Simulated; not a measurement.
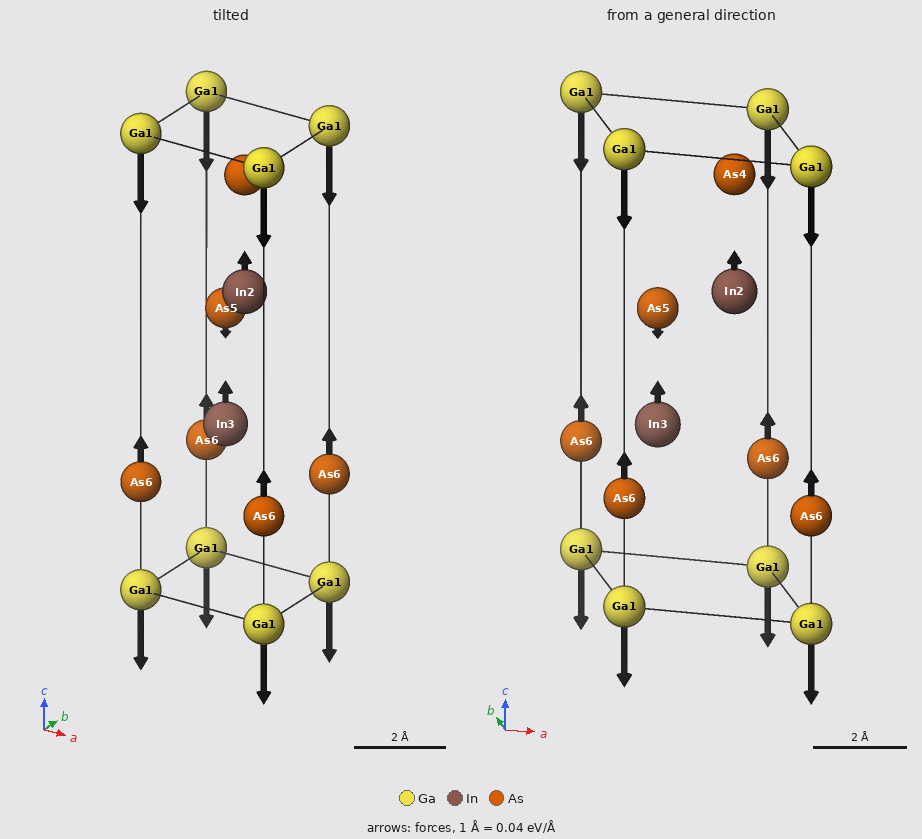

Drawn in the spheres-only manner and seen slightly off an axis and from a general direction. One simulation cell is framed, with atoms on its boundary repeated. The arrows are the computed forces on the atoms.

System: In2GaAs3. Theory: DFT, PBE, plane waves, PAW. Numerical settings: 420 eV cutoff, a 12×12×4 grid in reciprocal space, Fermi-Dirac smearing of 0.02 eV, no spin polarisation.

Is the structure at rest?

No. The atoms still feel forces of up to about 0.056 eV/Å, above a usual threshold of 0.01 to 0.03 eV/Å.

Which atom is pushed hardest?

Ga1, about 0.056 eV/Å.

The structure comes from a structure type filled with these elements by a generator (whether the compound takes this form wasn't checked). Earlier steps of the study may have refined or changed the cell and positions. It went into a calculation with the program.

The PBE band structure behind this (6 atoms in its input) took 36 s on 4 threads of AMD EPYC (Zen 3), with a peak memory of 0.93 GiB. The host was shared with other jobs. The program was a development build.
